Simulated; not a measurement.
CoSi (P4/mmm, No. 123): the end point of a relaxation with DFT PBE, scalar-relativistic, plane waves, PAW; the starting structure was generated, so it need not be a known form of this composition.

```cif
data_structure
_symmetry_space_group_name_H-M 'P 1'
_symmetry_Int_Tables_number 1
_cell_length_a 2.7040
_cell_length_b 2.7040
_cell_length_c 2.9449
_cell_angle_alpha 90.000
_cell_angle_beta 90.000
_cell_angle_gamma 90.000
_cell_volume 21.53
loop_
_atom_site_label
_atom_site_type_symbol
_atom_site_fract_x
_atom_site_fract_y
_atom_site_fract_z
_atom_site_occupancy
Co1 Co 0.00000 0.00000 0.00000 1
Si1 Si 0.50000 0.50000 0.50000 1
```

### What will a Z-contrast image along [111] show? Simulated incoherent Z contrast: every atom adds Z^1.7 spread by a probe of 1.30 Å full width; channelling and multiple scattering are left out. Shot noise was added.

The projected structure repeats with a cell of 2.24 × 2.24 Å, 117°. All columns are alike (Co + Si). The shortest distance between visible columns is 2.24 Å in projection. Along the beam the structure repeats every 4.83 Å (by the cell; the image doesn't show it).

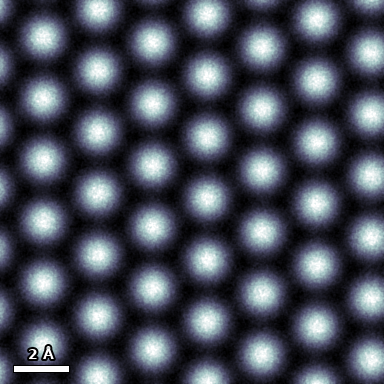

The simulated image.

The PBE cell relaxation behind this (2 atoms in its input) took 3.5 min (wall time) on one thread of Arm Neoverse V1, with a peak memory of 0.5 GiB. Command: `dft run input.yaml --threads 1 --pin off --max-ram 2560MiB --backend cpu --events-out ev --progress --plain --runs-dir out`. The host was shared, so the time is rough. The program was a development build.
